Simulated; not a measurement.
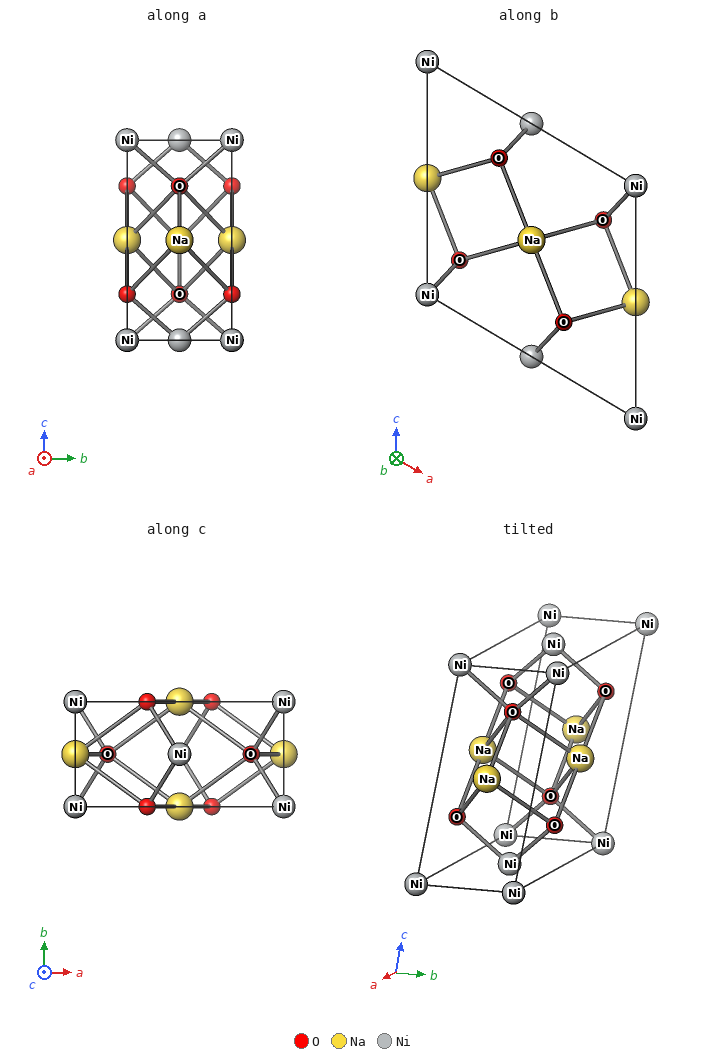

The figure gives a ball-and-stick picture of the atoms, viewed along the a axis, along the b axis, along the c axis and slightly off an axis. The lines enclose the conventional unit cell; boundary atoms appear with their images.

Lattice parameters: a = 6.2314 Å, b = 2.6950 Å, c = 5.9865 Å, α = 90.000°, β = 120.755°, γ = 90.000°.

Turn the picture into a CIF in P1 with every atom of the cell, with free fractional coordinates to two decimals.

```cif
data_structure
_symmetry_space_group_name_H-M 'P 1'
_symmetry_Int_Tables_number 1
_cell_length_a 6.2314
_cell_length_b 2.6950
_cell_length_c 5.9865
_cell_angle_alpha 90.000
_cell_angle_beta 120.755
_cell_angle_gamma 90.000
_cell_volume 86.39
loop_
_atom_site_label
_atom_site_type_symbol
_atom_site_fract_x
_atom_site_fract_y
_atom_site_fract_z
_atom_site_occupancy
O1 O 0.15 0.50 0.23 1
O2 O 0.84 0.50 0.77 1
Na1 Na 0.50 0.00 0.50 1
Ni1 Ni 0.00 0.00 0.00 1
O3 O 0.66 0.00 0.23 1
O4 O 0.34 0.00 0.77 1
Na2 Na 0.00 0.50 0.50 1
Ni2 Ni 0.50 0.50 0.00 1
```

The geometry is that of a generated cell, made by putting these elements into a known structure type (the compound may or may not exist in this form), without relaxation. It went into a calculation with the program.

The run behind this (8 atoms in its input) took 2.2 min of wall time on one thread (processor not recorded). The program was a development build.
